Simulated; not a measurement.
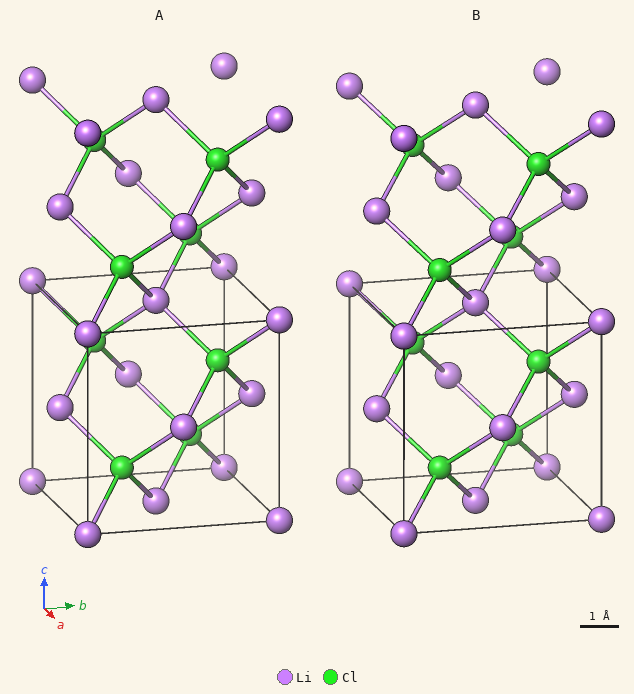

Two geometries of solid LiCl (a generated structure, set up in F-43m): one is the relaxed structure, the other was perturbed away from it. A ball-and-stick model of the conventional cell (4 times the calculation's cell), repeated 1 × 1 × 2 with one cell outlined, seen slightly off an axis. Lengths and directions refer to the drawn axes.

Method: DFT, PBE, PAW with the program's default frozen-core files, scalar-relativistic. (plane-wave cutoff 420 eV; k-point mesh 11 × 11 × 11; occupations fermi dirac; smearing width 0.05 eV; no spin polarisation)

Q: Which is the distorted one, and what does the distortion cost?

A: Structure A is the perturbed one. The cell is strained by −3.0 % along b and +1.5 % across it (volume 0.0 %), the atoms keeping their fractional coordinates. No relaxation follows. The energy changes by less than 1 meV per atom. Pressure: 0.0 GPa before, 0.0 GPa after. The principal stresses (compression positive) are 0.2 GPa along b and −0.1 GPa across it. All forces vanish by symmetry. The space group (tolerance 0.01 Å) goes from F-43m (No. 216) to I-4m2 (No. 119).

Timing: of two timed runs behind this (inputs of 2 atoms), the shorter took 5.9 s of wall time and the longer 14 s, on one thread (processor not recorded). The program was a development build.
